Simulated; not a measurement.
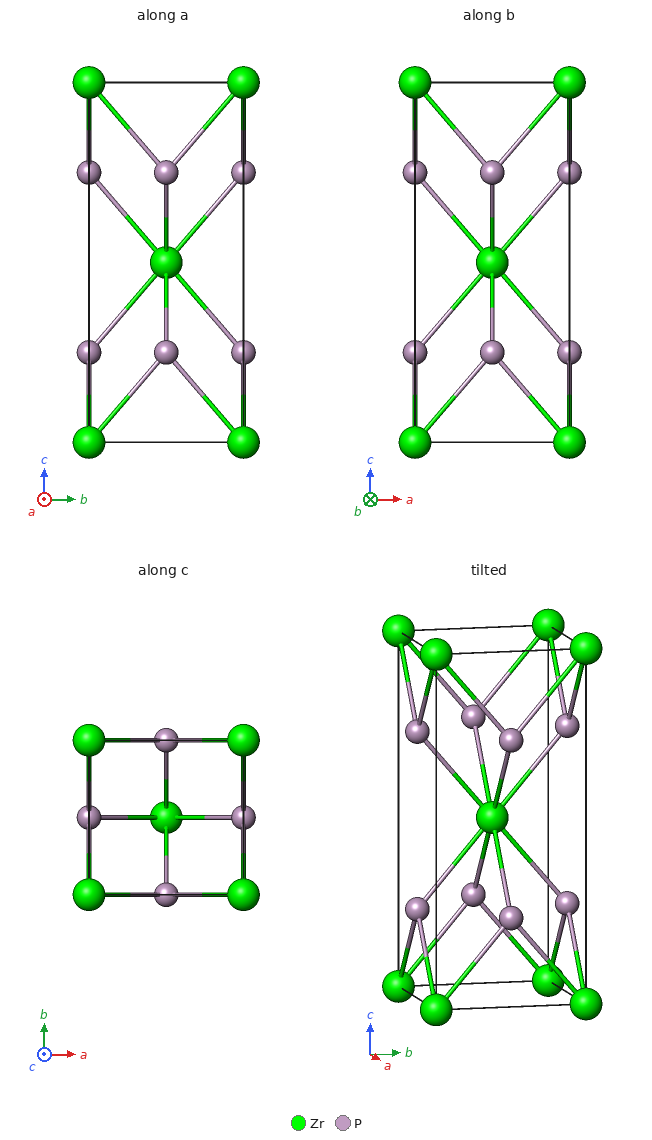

Ball-and-stick drawing of the structure, looking along the a axis, along the b axis, along the c axis and slightly off an axis. The frame is the conventional unit cell; atoms at its boundary are shown with their periodic copies.

Lattice parameters: a = 3.5361 Å, b = 3.5361 Å, c = 8.2381 Å, α = 90.000°, β = 90.000°, γ = 90.000°.

> Reconstruct the structure as a CIF with its space group and independent sites.

```cif
data_structure
_symmetry_space_group_name_H-M 'I 4/m m m'
_symmetry_Int_Tables_number 139
_cell_length_a 3.5361
_cell_length_b 3.5361
_cell_length_c 8.2381
_cell_angle_alpha 90.000
_cell_angle_beta 90.000
_cell_angle_gamma 90.000
_cell_volume 103.01
loop_
_atom_site_label
_atom_site_type_symbol
_atom_site_symmetry_multiplicity
_atom_site_Wyckoff_symbol
_atom_site_fract_x
_atom_site_fract_y
_atom_site_fract_z
_atom_site_occupancy
Zr1 Zr 2 a 0.0000 0.0000 0.0000 1
P1 P 4 d 0.0000 0.5000 0.2500 1
```

The structure was taken from a structure type filled with these elements by a generator (whether the compound takes this form wasn't checked). What is shown is the relaxed result from DFT PBE, scalar-relativistic, plane waves, PAW.

The PBE cell relaxation behind this (3 atoms in its input) took 1.7 min of wall time on one thread of Intel Xeon Platinum 8375C (Ice Lake), with a peak memory of 0.72 GiB. The command was `dft run input.yaml --threads 1 --pin off --max-ram 2560MiB --backend cpu --events-out ev --progress --plain --runs-dir out`. The host was shared, so the time is rough. The program was a development build.
